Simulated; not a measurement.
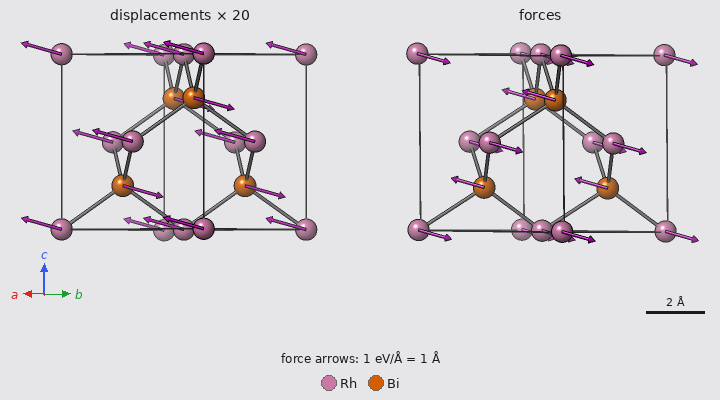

Left: solid BiRh (built on the zincblende type), with purple arrows for the displacements applied to it (without the part that the change of the cell carries along). Right: the displaced structure with the computed forces. Besides, the cell is strained by +2.0 % along [0 1 −1], +0.7 % along [2 −1 −1], −1.3 % along [1 1 1] (volume +1.4 %). The picture is a ball-and-stick view of the conventional cell (4 times the calculation's cell), seen from a free direction. Lengths and directions refer to the drawn axes.

These are results of an electronic-structure code, DFT PBE, scalar-relativistic, plane waves, PAW, not measurements. Settings: plane-wave cutoff 420 eV; k-point mesh 10 × 10 × 10; occupations gaussian; smearing width 0.05 eV; no spin polarisation.

Where do the forces point?

Answer. Atoms are displaced by 0.08 Å relative to the cell: Bi 0.08 Å roughly along [−2 3 −1], Rh 0.08 Å roughly along [2 −3 1]. No relaxation follows. Energy change: +46.9 meV per atom. Pressure: 0.1 GPa before, −0.1 GPa after. The principal stresses (compression positive) are 5.0 GPa along [2 −1 2], −1.0 GPa roughly along [1 3 1], −4.4 GPa along [1 0 −1]. The largest forces, 1.3 eV/Å, act on Rh and Bi; on the Rh atom it points along [−1 3 −1]. The forces point straight back along the displacements (cosine −0.98). Among the bonded contacts that change: Bi–Rh 2.643 → 2.544 to 2.746 Å. The space group (tolerance 0.01 Å) goes from F-43m (No. 216) to P1 (No. 1).

Of two timed runs behind this (PBE single point; inputs of 2 atoms), the shorter needed 2 s of wall time and the longer 20 s, on 2 threads of Arm Neoverse V2. Launch command: `dft run input.yaml --threads 2 --pin off --max-ram 2662MiB --backend cpu --events-out ev --progress --plain --runs-dir out`. The hosts were shared, and the program was a development build.
